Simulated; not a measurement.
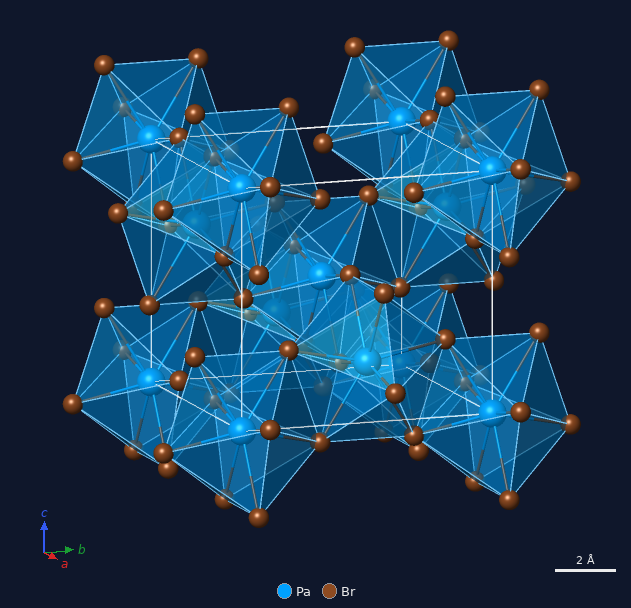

This polyhedral model is shown slightly off an axis. The parallelepiped is the conventional unit cell. Some neighbours outside the box are added.

PaBr₄, space group I4_1/amd (No. 141), a = 8.913 Å, b = 8.913 Å, c = 8.289 Å, α = 90.00°, β = 90.00°, γ = 90.00°. It derives from a structure type known for this compound. Earlier steps of the study may have refined or changed the cell and positions. A calculation with the program used it as input.

This one geometry was computed with an electronic-structure code (DFT, plane waves, PAW) at three levels of theory: r2SCAN, PBE and PBE with spin-orbit coupling.

Q: How does the band gap change with the level of theory?

A: PBE: a metal; PBE with spin-orbit coupling: a gap of 0.16 eV on the k-mesh; r2SCAN: a gap of 0.66 eV on the k-mesh.

Q: Collect the results in a table.

A:
| level | cutoff (eV) | k-mesh of the run's cell | gap (eV) | pressure (GPa) | absolute moment (μB/atom) |
| --- | --- | --- | --- | --- | --- |
| r2SCAN | 500 | 4×4×4 | 0.66 | -0.5 | 0.25 |
| PBE | 420 | 4×4×4 | metal | 0.0 | 0.24 |
| PBE with spin-orbit coupling | 420 | 4×4×4 | 0.16 | 0.0 | 0.21 |

Gaps are taken on the k-mesh, the band path or extra points of each run.

Cost: 3 timed runs behind this (inputs of 10 atoms) took 45 s to 3.6 min of wall time each, on 4 threads of Arm Neoverse V1. For example: r2SCAN single point, 45 s; PBE single point with spin-orbit coupling, 3.6 min. Each time covers all that its run computed. The hosts were shared with other jobs. The program was a development build.
